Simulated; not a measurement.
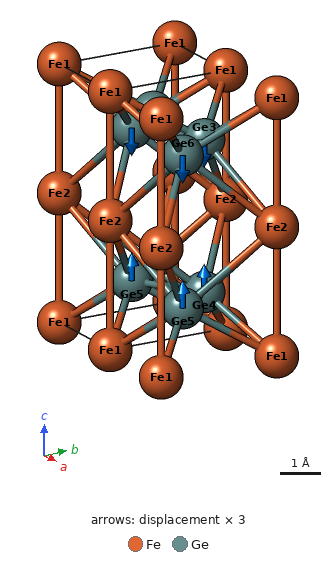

A relaxation of crystalline FeGe2 (a generated structure, set up in P6/mmm) (coarse preliminary run). The starting structure is drawn; blue arrows show the displacements (the part carried along by the change of the cell is left out), 3 times their true length.

The picture is a ball-and-stick view of the cell of the calculation, repeated 2 × 1 × 1 with one cell outlined, seen slightly off an axis.

Theory: DFT PBE, scalar-relativistic, plane waves, PAW. Set-up: plane-wave cutoff 420 eV; k-point mesh 6 × 6 × 4; occupations gaussian; smearing width 0.1 eV; collinear spin; cell and atoms relaxed; force threshold 0.04 eV/Å; at most 70 steps.

> Atoms of which element are displaced furthest, and by how much?

Germanium: up to 0.24 Å, against 0.00 Å for iron.

> What did the optimiser do to the structure, and how much energy did it gain?

The energy falls by 319 meV per atom in 6 accepted moves (7 points after the start). Largest force component: 0.63 eV/Å at the start, 0.00058 eV/Å at the end. Pressure: 3.01 GPa at the start and 0.11 GPa at the end. The SCF was repeated once at an unchanged geometry on a basis and grid sized afresh for the cell, which shifted the energy by 0.1 meV per atom at most. The largest moves relative to the cell, 0.24 Å, are those of Ge3, Ge4, Ge5 and Ge6. Ge3 goes along −c. Fe stays in place. Cell: a 4.286 → 4.553 Å (+6.2 %), b 4.286 → 4.554 Å (+6.2 %), c 6.578 → 5.271 Å (−19.9 %). Volume −9.6 %. Some distances before and after: Ge3–Ge4 3.891 → 2.636 Å, Fe1–Fe2 3.289 → 2.635 Å, Fe2–Ge3 3.148 → 2.941 Å, Ge3–Ge6 2.474 → 2.629 Å. The space group stays P6/mmm (No. 191). The program noted that the starting moments weren't kept.

A run of the PBE cell relaxation behind this (6 atoms in its input) took 7.1 min of wall time on one thread of Intel Xeon at 2.5 GHz (Skylake/Cascade Lake), with a peak memory of 0.56 GiB. The command was `dft run input.yaml --threads 1 --pin off --max-ram 2560MiB --backend cpu --events-out ev --progress --plain --runs-dir out`. The host was shared, and the program was a development build.
